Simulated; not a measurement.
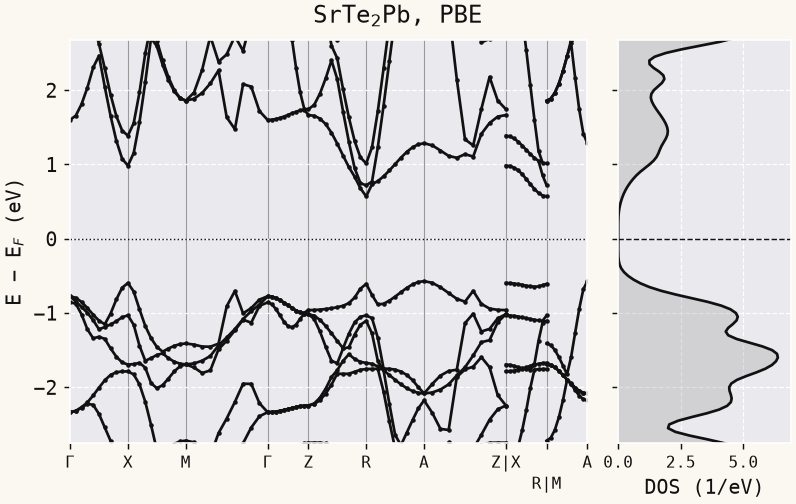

What does this figure show?

Band structure and density of states of SrTe₂Pb, space group P4/mmm (No. 123), 4 atoms in the cell. Method: DFT, PBE, plane waves, PAW, no spin polarisation, 6×6×4 k mesh, 420 eV cutoff, Fermi-Dirac smearing of 0.02 eV. Energies are counted from the Fermi level. The curve is built from the levels of the k mesh with Gaussians 0.3 eV wide, which also blur the band edges.

A semiconductor. The gap along this path is 1.14 eV, from the valence-band top at A to the conduction-band bottom at R; the smallest direct gap, at R, is only slightly larger at 1.18 eV. The top valence level at A is a single band, not degenerate (spin aside). The direct gaps are 2.37 eV at Γ, 1.58 eV at X and 1.86 eV at A. Within the window shown, the tallest peak of the filled states lies 1.0 eV under the valence-band top, at about 6.4 states per eV and cell.

Spin-orbit coupling is left out, which matters for Pb and Te.

The PBE band structure behind this (4 atoms in its input) took 12 s on 2 threads (processor not recorded). The command was `dft run input.yaml --threads 2 --pin off --max-ram 2211MiB --backend cpu --events-out ev --progress --plain --runs-dir out`. The program was a development build.
